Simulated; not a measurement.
## Electronic structure of Si2Mo in real space

```
Si Mo
1.0
     4.57104    0.00000    0.00000
     0.00000    7.95970    0.00000
     0.00000    0.00000    8.72646
Si Mo
16 8
Direct
  0.25000 0.08588 0.25000
  0.75000 0.58588 0.25000
  0.75000 0.08588 0.75000
  0.25000 0.58588 0.75000
  0.25000 0.41412 0.25000
  0.75000 0.91412 0.25000
  0.75000 0.41412 0.75000
  0.25000 0.91412 0.75000
  0.00000 0.16412 0.00000
  0.50000 0.66412 0.00000
  0.50000 0.16412 0.50000
  0.00000 0.66412 0.50000
  0.50000 0.33588 0.00000
  0.00000 0.83588 0.00000
  0.00000 0.33588 0.50000
  0.50000 0.83588 0.50000
  0.75000 0.25000 0.25000
  0.25000 0.75000 0.25000
  0.25000 0.25000 0.75000
  0.75000 0.75000 0.75000
  0.50000 0.00000 0.00000
  0.00000 0.50000 0.00000
  0.00000 0.00000 0.50000
  0.50000 0.50000 0.50000
```

Space group Fddd; a cell that goes back to a database of computed crystals (as listed there, or changed since), not necessarily the ambient phase; started from the Al2Ru-70 prototype, which need not be the ambient phase; computed without spin polarisation.

Level of theory: DFT, PBEsol, plane waves, PAW.

In a PAW calculation such maps are meaningful between the atoms, not at the nuclei.

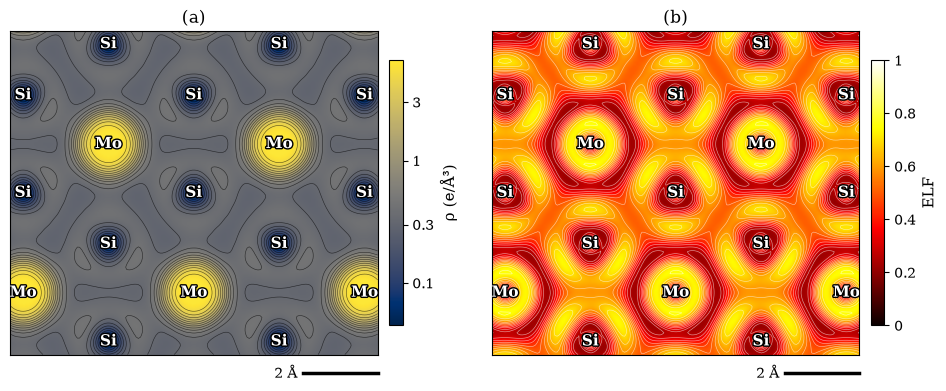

Figure 1. (a) valence pseudo-density; (b) electron localisation function on the (001) plane of the conventional cell.

Interpret the plot.

The plane passes through Si and Mo nuclei.
Si–Si (2.61 Å): ρ at the midpoint is about 0.32 e/Å³; the ELF peaks at about 0.65 between the atoms.
Si–Mo (2.63 Å): ρ is about 0.39 e/Å³ halfway; the ELF peaks at about 0.75 in the valence shell of Si, 0.9 Å from its nucleus, and is about 0.40 at the midpoint.
Si–Si (2.66 Å): ρ at the midpoint is about 0.3 e/Å³; the ELF peaks at about 0.60 in the valence shell of Si, 0.9 Å from its nucleus, and is about 0.50 at the midpoint.
Si–Mo (2.67 Å): ρ is about 0.37 e/Å³ halfway; the ELF peaks at about 0.70 in the valence shell of Si, 0.9 Å from its nucleus, and is about 0.40 at the midpoint.
Between the atoms the lowest density in this plane is 0.29 e/Å³.
The features right at Mo lie inside the PAW spheres, where the map follows smoothed inner orbitals and isn't to be read closely.

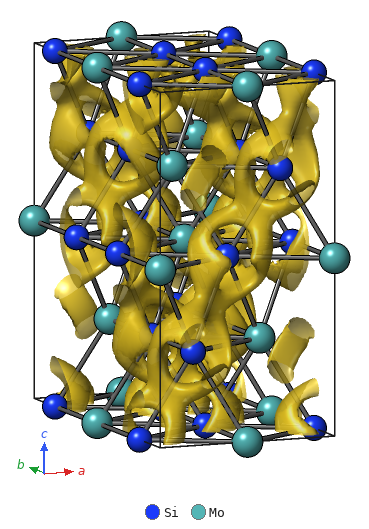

Figure 2. Isosurface of the ELF at 0.65 (yellow), seen slightly off an axis. Only the valence region is drawn (cores and ρ < 0.01 e/Å³ removed). Sticks mark near contacts.

Identify the bonds, lone pairs and shells in this picture.

At this value the surface marks out channels that run through the cell in one direction, counted in one cell of 24 atoms. Any copies at cell faces, edges or corners count once. Along the contacts the grid gives the following. Si–Si (2.54 Å): the ELF peaks at about 0.70 between the atoms. Si–Mo (2.56 Å): the ELF peaks at about 0.70 in the valence shell of Si, 0.9 Å from its nucleus, and is about 0.40 at the midpoint.

The PBEsol relaxation behind this (6 atoms in its input) took 27 s of wall time on 2 threads of Arm Neoverse V2, with a peak memory of 0.42 GiB. The command was `dft run input.yaml --threads 2 --pin off --max-ram 2211MiB --backend cpu --events-out ev --progress --plain --runs-dir out`. The host was shared with other jobs. The program was a development build.
